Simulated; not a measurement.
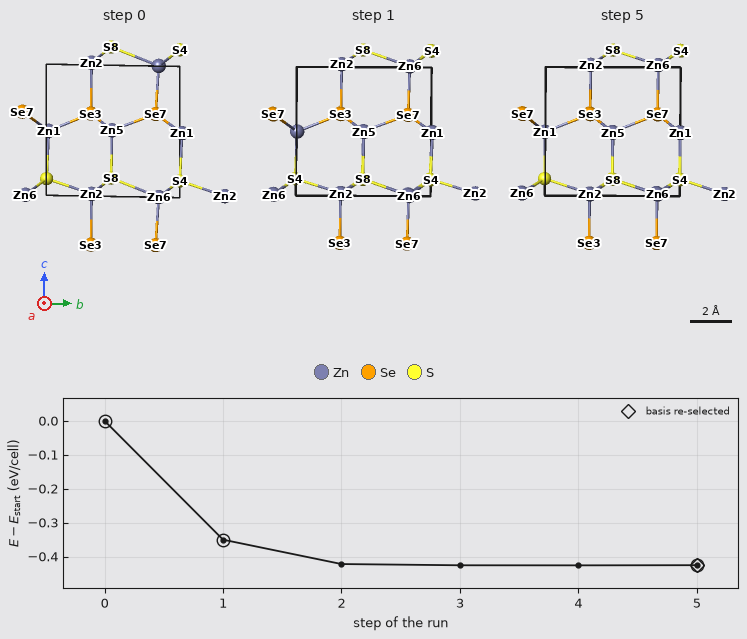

Frames of a relaxation of crystalline Zn$_{2}$SeS (built on the Li2IBr-156 type type), marked on the history of the run. Style: ball-and-stick. Shown: the cell of the calculation, along the a axis.

Case: shaken.

All numbers below come from DFT, PBEsol, plane waves, PAW.

The input:
```yaml
crystal:
  lattice:
    - [3.9101430853, -0.0312117097, 0.0373107534]
    - [-3.9642033522, 6.6345383374, -0.0963174595]
    - [0.0612934609, -0.055965562, 6.4973125606]
  atoms:
    - { symbol: Zn, position: [0.0213559681, 0.0177351392, 0.4921778938] }
    - { symbol: Zn, position: [0.3509754361, 0.3386524364, 0.0174604113] }
    - { symbol: Se, position: [0.3322413805, 0.3340937577, 0.6298076796] }
    - { symbol: S, position: [0.0134785909, 0.0011655279, 0.127430035] }
    - { symbol: Zn, position: [0.0223884114, 0.4924203396, 0.5049916509] }
    - { symbol: Zn, position: [0.3380837883, 0.8423875845, 0.0018532854] }
    - { symbol: Se, position: [0.3410852449, 0.8196401342, 0.6348047657] }
    - { symbol: S, position: [-0.0139199604, 0.4860313868, 0.1397648662] }
kpoints:
  mp_grid: { grid: [6, 6, 4] }
hamiltonian:
  xc: pbesol
scf:
  occupations: { method: fermi_dirac, width: 0.05 }
relax:
  f_tol: 0.01
  cell: {}
  max_steps: 120
```

Command:
```bash
dft run input.yaml --threads 2 --pin off --max-ram 2211MiB --backend cpu --events-out ev --progress --plain --runs-dir out
```

Question: What happens along the run?

Answer: Over 4 accepted moves (5 points after the start) the energy falls by 0.426 eV per cell of the calculation. The largest force component goes from 1.5 to 0.0078 eV/Å. Pressure: 0.41 GPa at the start and 0.01 GPa at the end. At 1 point the geometry stayed and the basis and grid were re-selected for the new cell (energy shift of 0.5 meV per cell of the calculation at most each time). The largest move relative to the cell is that of Zn6, 0.13 Å along [1 −2 3]. By element the largest moves are Zn 0.13 Å, S 0.12 Å, Se 0.10 Å. Cell: a 3.910 → 3.879 Å (−0.8 %), b 7.729 → 7.754 Å (+0.3 %), c 6.498 → 6.376 Å (−1.9 %), α 91.4° → 90.0°, β 88.9° → 90.0°, γ 121.3° → 120.0°. Volume −1.0 %. Some distances before and after: Zn1–Se7 2.621 → 2.410 Å, Zn6–S8 2.533 → 2.352 Å, Zn1–Se3 2.258 → 2.410 Å, Se3–Zn5 2.292 → 2.410 Å. Bond angles that change, for instance: Zn2–S8–Zn6 104.3° → 111.0°, Se7–Zn1–Se7 100.7° → 107.2°, Zn1–Se7–Zn1 100.7° → 107.2°. The space group (tolerance 0.01 Å) goes from P1 (No. 1) to P3m1 (No. 156). The run took 2 min on 2 threads of Intel(R) Xeon(R) Platinum 8488C (Sapphire Rapids) (shared host), peak memory 0.83 GiB. Energy changes below include the shifts from bases selected anew. From step 0 to 1: Se7 moves most (0.09 Å), volume −1.0 %, energy −0.350 eV per cell of the calculation. From step 1 to 5: Zn6 moves most (0.08 Å), energy −75.2 meV per cell of the calculation.
